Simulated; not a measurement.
## Run report: AlGa$_{3}$N$_{4}$, geometry relaxation (part 2 of 2)

The same run, continued: AlGa$_{3}$N$_{4}$ (I-43m, 8 atoms in the cell); DFT PBE, scalar-relativistic, plane waves, PAW, no spin polarisation; cutoff 420 eV, 10×10×10 k-mesh, Gaussian smearing of 0.1 eV. The structure was made by swapping elements on the sites of another compound; it need not be a known phase. It belongs to a series of runs on one base structure; here: Tl3VS4 type (I-43m, No. 217).

Geometry of the input (Å; fractional positions):
```
-2.7335  2.7335  2.7335
2.7335  -2.7335  2.7335
2.7335  2.7335  -2.7335
Al 0.0000  0.0000  0.0000
Ga 0.0000  0.5000  0.5000
Ga 0.5000  0.0000  0.5000
Ga 0.5000  0.5000  0.0000
N  0.3940  0.3940  0.3940
N  0.6060  0.0000  0.0000
N  -0.0000  -0.0000  0.6060
N  0.0000  0.6060  -0.0000
```

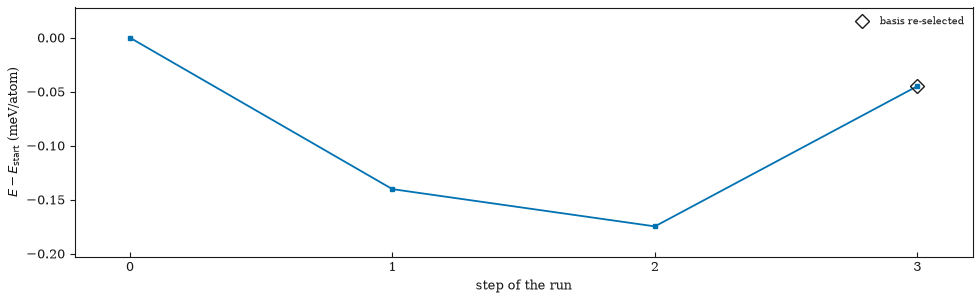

**Figure 1.** Progress of the relaxation, step by step (the first geometry is step 0 here and step 1 in the log). Over 2 geometry steps the energy falls by 0.2 meV per atom. The largest force component goes from 0.011 to 0.00028 eV/Å. Pressure: −0.57 GPa at the start and −0.01 GPa at the end. The atoms keep their places relative to the cell (all moves are under 0.005 Å). Cell: a = b = c 5.467 → 5.461 Å (−0.1 %). Volume −0.3 %. The space group stays I-43m (No. 217). A last SCF at the same geometry on a re-selected plane-wave basis shifts the energy by +0.1 meV per atom.

```
basis re-selected at this cell: Δ(F+E_penalty+E_count) = +1.039e-3 eV, ΔP = -0.015 GPa vs the last step (what re-selecting the basis moved, of the pressure what is left beyond the Pulay correction that the steps carried, after the strain that the cell walked since its last selection, with what the two solves' SCF thresholds leave and, on support functions, any second-order correction that the steps lacked; it is no measure of the basis error at this ecutwfc). This SCF's stress stands 1.32e-2 GPa from its target on what of the cell is left free (relax.cell.stress_tol is 5.00e-2 GPa) and its largest allowed force component is 2.76e-4 eV/Å (relax.f_tol is 1.00e-2 eV/Å): within both
SCF converged after 6 iterations
Free energy (F): -13419.037404 eV
Harris-Foulkes:  -13419.037404 eV  (|F-HF|=5.46e-12)
Internal energy: -13419.036979 eV  (E = F + TS)
E sigma→0 (E₀):  -13419.037191 eV
Entropy (-TS):   -0.000425 eV (-0.053 meV/atom)
Fermi energy:    11.438453 eV
--- Per-component energies (eV) ---
  E_band       = 61.521797
  E_kinetic    = 888.130880
  E_local      = -5738.936375  (includes V_loc(G=0)·N_el)
  E_nonlocal   = 1482.074647
  E_hartree    = 2637.790051
  E_xc         = -484.249498
  E_vxc        = -505.188422  (∫ρ·V_xc dr)
  E_paw        = -6957.722923  (= ΣΔE_a)
  E_vpaw       = -1340.139261  (= ΣTr[D̂ρ^β])
  E_aug_tail   = 0.000238  (compensation charges beyond the density's cutoff)
  E_ewald      = -5246.123998
  E_smearing   = -0.000425  (= −TS)
  E_closure    = -0.000000  (closes the sum)
  Σ components = -13419.037404   (vs F -13419.037404, Δ=0.00e0)
--- Forces (eV/Å), atoms counted from 1 ---
  atom   1  Al    -0.00000000    -0.00000000     0.00000000
  atom   2  Ga     0.00000000     0.00000000    -0.00000000
  atom   3  Ga     0.00000000     0.00000000     0.00000000
  atom   4  Ga     0.00000000     0.00000000     0.00000000
  atom   5  N      0.00027629     0.00027629     0.00027629
  atom   6  N      0.00027629    -0.00027629    -0.00027629
  atom   7  N     -0.00027629    -0.00027629     0.00027629
  atom   8  N     -0.00027629     0.00027629    -0.00027629
  max |Σ_I F_I| component: 1.37e-16 eV/Å
--- Stress (GPa, compression-positive) ---
       -0.013187      -0.000000       0.000000
       -0.000000      -0.013187       0.000000
        0.000000       0.000000      -0.013187
  P = ⅓ Tr σ = -0.0132 GPa (-0.132 kbar)
--- Band table (eV; the first three rows and the last of 47) ---
  k-point 0: bands = ["-5.3102", "-4.0982", "-4.0982", "-4.0982", "-3.8288", "-3.8288", "-3.6212", "-3.4646", "-3.4646", "-3.4646", "-3.4217", "-3.4217", "-3.4217", "-3.4012", "-3.4012", "-3.2722", "-0.9838", "-0.9838", "-0.9838", "6.1047", "6.1047", "6.1047", "6.1241", "6.1241", "6.1241", "6.9214", "7.6901", "7.6901", "10.6575", "10.6575", "10.6575", "10.7548", "13.0314", "13.0314", "18.5675", "18.5675", "18.5675", "19.2871", "20.9484"]
  k-point 1: bands = ["-5.2381", "-4.0924", "-4.0864", "-4.0803", "-3.8249", "-3.8175", "-3.6152", "-3.4720", "-3.4702", "-3.4681", "-3.4276", "-3.4255", "-3.4241", "-3.4074", "-3.4071", "-3.2848", "-1.0759", "-1.0425", "-1.0202", "5.5179", "5.6906", "5.7576", "6.0419", "6.4185", "6.6180", "7.3916", "8.0253", "8.2935", "9.7729", "10.5092", "10.6680", "11.5813", "13.0178", "13.0876", "18.2635", "18.3191", "18.5074", "19.0608", "20.7769"]
  k-point 2: bands = ["-5.0286", "-4.0765", "-4.0546", "-4.0292", "-3.8148", "-3.7844", "-3.5972", "-3.4994", "-3.4857", "-3.4798", "-3.4436", "-3.4335", "-3.4328", "-3.4213", "-3.4194", "-3.3182", "-1.3765", "-1.1715", "-1.1144", "4.9213", "5.2627", "5.3593", "6.0666", "6.7457", "7.2676", "8.0951", "8.6322", "8.9209", "9.3925", "10.2111", "10.6842", "12.3052", "12.9694", "13.2700", "17.5327", "17.6977", "18.2759", "18.7383", "20.4308"]
  k-point 46: bands = ["-3.8773", "-3.8637", "-3.7753", "-3.7753", "-3.7753", "-3.6948", "-3.6948", "-3.5150", "-3.5150", "-3.5150", "-3.5033", "-3.5033", "-3.5033", "-3.3552", "-3.3552", "-2.6109", "-2.6109", "-2.6109", "-1.6332", "2.4047", "2.4047", "5.6530", "8.2656", "8.2656", "8.2656", "9.4428", "9.4428", "9.4428", "11.3715", "11.3715", "11.3715", "14.2845", "14.7496", "14.7496", "14.7496", "16.2774", "16.2774", "17.5114", "17.5114"]
--- Relaxed structure (3 steps of the walk, 3 accepted, 1 SCFs on fresh bases) ---
  F+E_penalty+E_count = -13419.03740384 eV   max|allowed force component| = 2.763e-4 eV/Å   (the final SCF, on the basis selected at the relaxed cell)
  cell:  # Å, volume = 81.4192 Å³
    - [-2.730374663187573, 2.730374663187573, 2.730374663187573]
    - [2.730374663187573, -2.730374663187573, 2.730374663187573]
    - [2.730374663187573, 2.730374663187573, -2.730374663187573]
  atoms:
    - { symbol: Al, position: [1.363410367909302e-20, 9.915711766613038e-21, -1.2394639708266905e-21] }
    - { symbol: Ga, position: [1.3634103679092895e-20, 0.5000000000000001, 0.5000000000000001] }
    - { symbol: Ga, position: [0.5000000000000001, 9.915711766613295e-21, 0.5000000000000001] }
    - { symbol: Ga, position: [0.5000000000000001, 0.5000000000000001, -1.239463970826505e-21] }
    - { symbol: N, position: [0.39410118946238554, 0.39410118946238554, 0.39410118946238554] }
    - { symbol: N, position: [0.6058988105376146, 0.0, 0.0] }
    - { symbol: N, position: [0.0, 0.0, 0.6058988105376146] }
    - { symbol: N, position: [0.0, 0.6058988105376146, 0.0] }
```

**Trajectory as extended XYZ (Å, eV, eV/Å), 4 frames, from step=1 to step=4**
```
8
Lattice="-2.7335 2.7335 2.7335 2.7335 -2.7335 2.7335 2.7335 2.7335 -2.7335" Properties=species:S:1:pos:R:3:forces:R:3 step=1 energy=-13419.03704 pressure_GPa=-0.57
Al    0.0000    0.0000    0.0000    0.0000   0.0000   0.0000
Ga    2.7335    0.0000    0.0000    0.0000   0.0000   0.0000
Ga    0.0000    2.7335    0.0000    0.0000   0.0000   0.0000
Ga    0.0000    0.0000    2.7335    0.0000   0.0000   0.0000
N     1.0771    1.0771    1.0771   -0.0106  -0.0106  -0.0106
N    -1.6564    1.6564    1.6564   -0.0106   0.0106   0.0106
N     1.6564    1.6564   -1.6564    0.0106   0.0106  -0.0106
N     1.6564   -1.6564    1.6564    0.0106  -0.0106   0.0106
8
Lattice="-2.7311 2.7311 2.7311 2.7311 -2.7311 2.7311 2.7311 2.7311 -2.7311" Properties=species:S:1:pos:R:3:forces:R:3 step=2 energy=-13419.03817 pressure_GPa=-0.18
Al    0.0000    0.0000    0.0000    0.0000   0.0000   0.0000
Ga    2.7311    0.0000    0.0000    0.0000   0.0000   0.0000
Ga    0.0000    2.7311    0.0000    0.0000   0.0000   0.0000
Ga    0.0000    0.0000    2.7311    0.0000   0.0000   0.0000
N     1.0767    1.0767    1.0767   -0.0110  -0.0110  -0.0110
N    -1.6544    1.6544    1.6544   -0.0110   0.0110   0.0110
N     1.6544    1.6544   -1.6544    0.0110   0.0110  -0.0110
N     1.6544   -1.6544    1.6544    0.0110  -0.0110   0.0110
8
Lattice="-2.7304 2.7304 2.7304 2.7304 -2.7304 2.7304 2.7304 2.7304 -2.7304" Properties=species:S:1:pos:R:3:forces:R:3 step=3 energy=-13419.03844 pressure_GPa=0.00
Al    0.0000    0.0000    0.0000    0.0000   0.0000   0.0000
Ga    2.7304    0.0000    0.0000    0.0000   0.0000   0.0000
Ga    0.0000    2.7304    0.0000    0.0000   0.0000   0.0000
Ga    0.0000    0.0000    2.7304    0.0000   0.0000   0.0000
N     1.0760    1.0760    1.0760    0.0003   0.0003   0.0003
N    -1.6543    1.6543    1.6543    0.0003  -0.0003  -0.0003
N     1.6543    1.6543   -1.6543   -0.0003  -0.0003   0.0003
N     1.6543   -1.6543    1.6543   -0.0003   0.0003  -0.0003
8
Lattice="-2.7304 2.7304 2.7304 2.7304 -2.7304 2.7304 2.7304 2.7304 -2.7304" Properties=species:S:1:pos:R:3:forces:R:3 step=4 energy=-13419.03740 pressure_GPa=-0.01
Al    0.0000    0.0000    0.0000    0.0000   0.0000   0.0000
Ga    2.7304    0.0000    0.0000    0.0000   0.0000   0.0000
Ga    0.0000    2.7304    0.0000    0.0000   0.0000   0.0000
Ga    0.0000    0.0000    2.7304    0.0000   0.0000   0.0000
N     1.0760    1.0760    1.0760    0.0003   0.0003   0.0003
N    -1.6543    1.6543    1.6543    0.0003  -0.0003  -0.0003
N     1.6543    1.6543   -1.6543   -0.0003  -0.0003   0.0003
N     1.6543   -1.6543    1.6543   -0.0003   0.0003  -0.0003
```

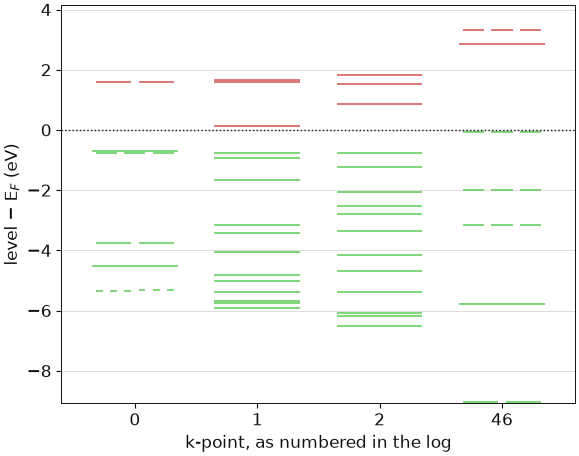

**Figure 2.** Kohn–Sham levels near the Fermi level (dotted) at the few k-points that the log prints; levels within 0.02 eV of each other stand side by side. The system is metallic on the full mesh.

The PBE cell relaxation behind this (8 atoms in its input) took 40 s of wall time on one thread of Intel Xeon 6975P-C (Granite Rapids), with a peak memory of 0.45 GiB. The command was `dft run input.yaml --threads 1 --pin off --max-ram 2560MiB --backend cpu --events-out ev --progress --plain --runs-dir out`. The host was shared with other jobs. The program was a development build.
